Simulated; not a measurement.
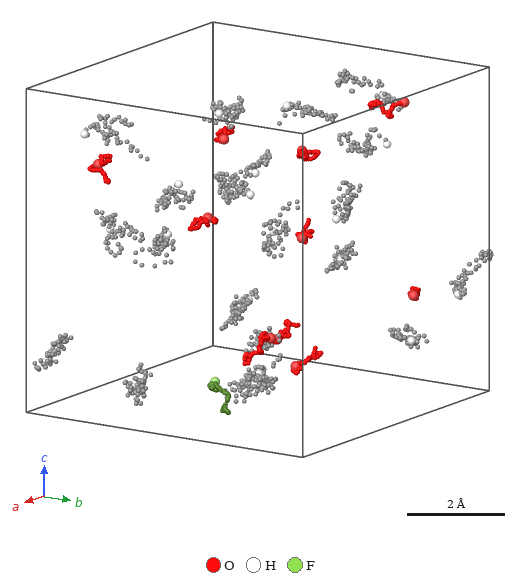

A Born-Oppenheimer molecular dynamics run of a periodic cell with 10 H2O + 1 HF at 0.995 g/cm³, 300 fs long. It starts from the last geometry of an earlier run, with fresh velocities. Dots mark each atom's position at evenly spaced times, in the colour of its element; spheres stand at the starting positions. Seen from a free direction in the simulation cell.

All numbers below come from an electronic-structure code, DFT PBE, scalar-relativistic, plane waves, PAW. Set-up: plane-wave cutoff 420 eV; k-point mesh 1 × 1 × 1; Fermi-Dirac smearing 0.02 eV; low-accuracy preset; Langevin thermostat (NVT); set temperature 350 K; time step 0.75 fs; friction 0.05 per fs.

Question: Describe the motion.

Answer: In the second half of the run the atoms are, in the root-mean-square, this far from where they began (common drift taken out): F 0.70 Å, H 0.60 Å, O 0.41 Å. The heavy atoms stay within a fraction of a molecule's size of their starting places; so short a run doesn't tell a liquid from a solid. Over the second half the temperature averages 385 K (spread ±56 K). The potential energy still changes at the end, so equilibrium isn't shown. The potential energy in the second half lies on average 2.2 meV per atom above the first frame.

Limits of the set-up: the program's low-accuracy preset was used; the periodic images lie only 6.9 Å apart, so the values are limited by the cell's size.

The PBE dynamics run behind this (32 atoms in its input) needed 13 min of wall time on one thread of Arm Neoverse V1, with a peak memory of 0.38 GiB. Command: `dft run input.yaml --threads 1 --pin off --max-ram 3072MiB --backend cpu --events-out ev --progress --plain --runs-dir out`. The host was shared with other jobs. The program was a development build.
